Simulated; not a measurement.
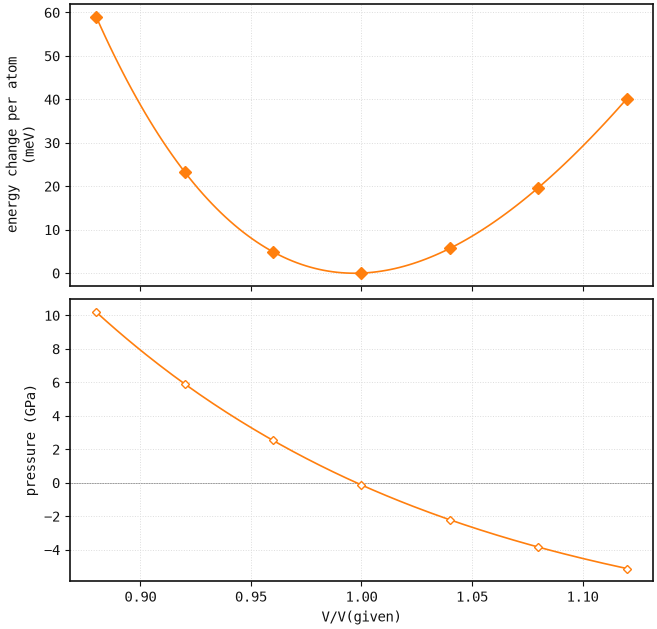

How it was computed, with an electronic-structure code: plane-wave DFT, scalar-relativistic PAW made under PBE with cores redone for the functional, no dispersion; the given relaxed cell is scaled uniformly, energy at zero smearing counts from the unscaled cell, pressure at the given Fermi-Dirac smearing is positive in compression. Level: PBEsol, no spin polarisation.

- wave cutoff: 420 eV
- smearing width: 0.1 eV
- k mesh: 15×15×15

Cell as given: a = 2.859 Å, b = 2.859 Å, c = 2.859 Å, α = 109.47°, β = 109.47°, γ = 109.47°; 1 atom.

Caption: Energy change per atom and pressure against V/V(given) for Ga, space group Im-3m (No. 229).

V(given) is 17.98 Å³/atom.

A third-order Birch–Murnaghan fit gives V0 = 17.93 Å³/atom, B0 = 59.6 GPa and B′ = 5.1. The energy change per atom is 59.00 meV at V/V(given) 0.88 and 40.13 meV at 1.12; the lowest computed point is at V/V(given) 1.00 (0.00 meV). The pressure falls from 10.20 GPa at V/V(given) 0.88 to −5.12 GPa at 1.12, and changes sign near 1.00.

Timing: 7 timed runs behind this (PBEsol equation of state) took 0.8 to 1.3 s of wall time each (median 0.95 s), on 2 threads (processor not recorded). The program was a development build.
